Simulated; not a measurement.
Consider BaThO₃.

```
CELL_PARAMETERS angstrom
4.59286 0.00000 0.00000
0.00000 4.59286 0.00000
0.00000 0.00000 4.59286
ATOMIC_POSITIONS crystal
Ba 0.00000 0.00000 0.00000
Th 0.50000 0.50000 0.50000
O 0.00000 0.50000 0.50000
O 0.50000 0.50000 0.00000
O 0.50000 0.00000 0.50000
```

Space group Pm-3m; started from the perovskite prototype; computed pressure about −2 GPa in this cell.

Method: DFT HSE06, scalar-relativistic, plane waves, PAW.

### What will maps of the valence pseudo-density and electron localisation function show?

Th–O (2.30 Å): the density is about 0.65 e/Å³ at the midpoint; the ELF is about 0.30 at the midpoint; no localised pair shows between them.
Ba–O (3.25 Å): the density is about 0.08 e/Å³ at the midpoint; the ELF is about 0.05 at the midpoint (an ionic contact with no shared pair).

### Does the calculation make it a metal, or give it a gap?

It is gapped, with a Kohn–Sham gap of 4.6 eV at the computed k-points, an upper bound to the gap of this method.

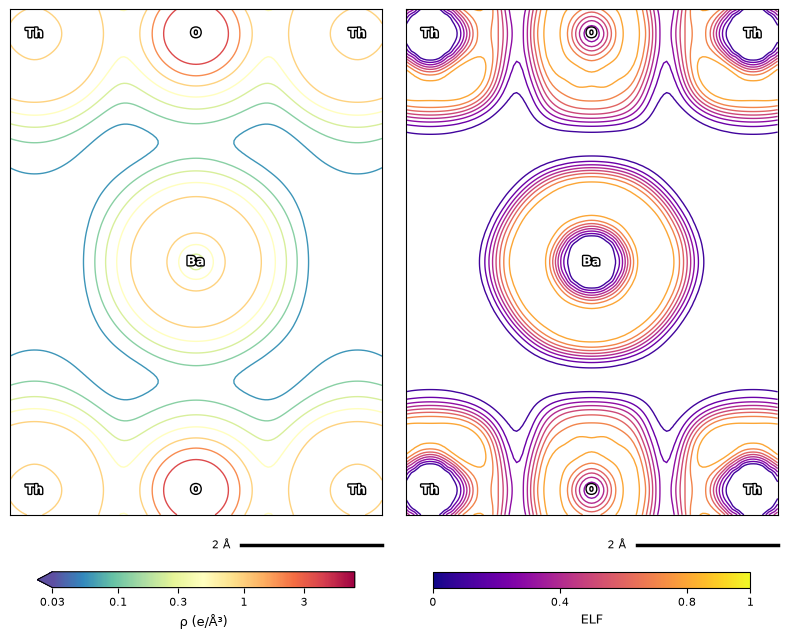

Computed valence pseudo-density and electron localisation function on the (101̄) plane of the conventional cell, in this order. 

In a PAW calculation such maps are meaningful between the atoms, not at the nuclei.

Timing: a run of the HSE06 single point behind this (5 atoms in its input) took 9.7 s on 4 threads of AMD EPYC 9R45 (Zen 5), with a peak memory of 1.8 GiB. Command: `dft run input.yaml --threads 4 --pin off --max-ram 8192MiB --backend cpu --events-out ev --progress --plain --runs-dir out`. The host was shared, and the program was a development build.
